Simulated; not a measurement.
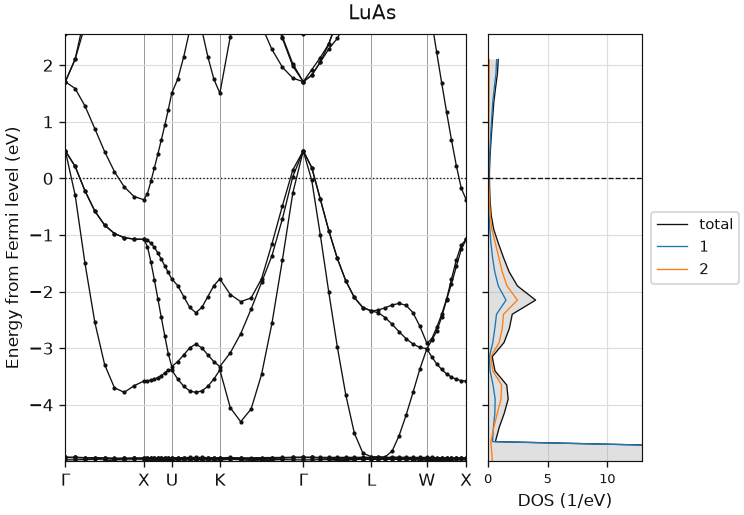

Band structure and density of states. Energies are counted from the Fermi level. The path runs straight from each named point to the next. The partial curves are projected on Löwdin-orthogonalised atomic shells.

Calculation on LuAs, space group Fm-3m, 2 atoms in the cell.

Computed with an electronic-structure code: DFT with r2SCAN, PAW plane waves, no spin polarisation, 10×10×10 k mesh, 500 eV cutoff, Fermi-Dirac smearing of 0.1 eV.

**Assign each number in the legend. The candidates: As, Lu.**

1 is Lu; 2 is As.

**Does this material conduct, going by its bands?**

A metal: 4 bands cross the Fermi level along this path.

The structure was built from a prototype or by substitution, so it need not be a known phase. Spin-orbit coupling is left out, which matters for Lu.

Cost: the run behind this (2 atoms in its input) took 21 s on one thread (processor not recorded). The program was a development build.
